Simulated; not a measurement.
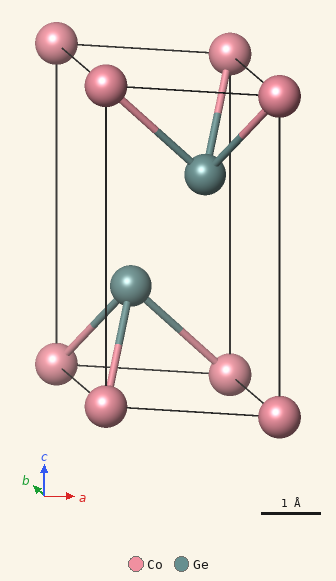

Lattice vibrations of crystalline CoGe$_{2}$ (a generated structure), at the zone centre. The picture is a ball-and-stick view of the cell of the calculation, seen slightly off an axis.

Computed with DFT PBE, scalar-relativistic, plane waves, PAW.

Input
```yaml
crystal:
  lattice:
    - [3.0309722536, 0.0, 0.0]
    - [-1.5154861268, 2.6248989698, 0.0]
    - [0.0, 0.0, 5.6099630182]
  atoms:
    - { symbol: Co, position: [0.0, 0.0, 0.0] }
    - { symbol: Ge, position: [0.6666666667, 0.3333333333, 0.7011686597] }
    - { symbol: Ge, position: [0.3333333333, 0.6666666667, 0.2988313403] }
basis:
  ecutwfc: 420
kpoints:
  mp_grid: { grid: [18, 18, 8] }
hamiltonian:
  xc: pbe
scf:
  occupations: { method: fermi_dirac, width: 0.15 }
output:
  eigenvalues: true
phonons:
  method: dfpt
  eigenvectors: true
```

Run as
```bash
dft run input.yaml --threads 1 --pin off --max-ram 2560MiB --backend cpu --events-out ev --progress --plain --runs-dir out
```

The frequencies depend somewhat on the k-mesh and the smearing.

Q: Give the spectrum at this point.

A: The calculation's cell holds 3 atoms, so there are 6 optical modes, in 4 levels. The optical modes span E_g + E_u + A₁g + A₂u. No level is unstable.

```csv
level,symmetry,frequency (cm⁻¹),activity
1,E_g,102,Raman-active
2,E_u,175,infrared-active
3,A₁g,218,Raman-active
4,A₂u,244,infrared-active
```

The crystal is a metal, so free carriers screen the infrared response.

The modes drawn as arrows (one member of each degenerate set):

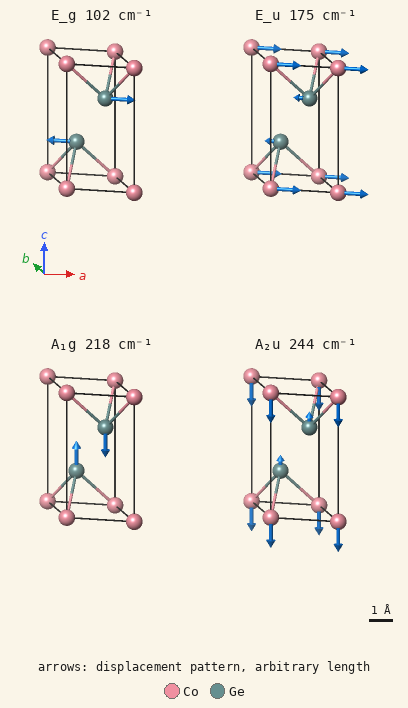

Time and hardware: the PBE phonon run behind this needed 5.3 min (wall time) on one thread of AMD EPYC 9R45 (Zen 5), with a peak memory of 2.2 GiB. The host was shared, so the time is rough. The program was a development build.
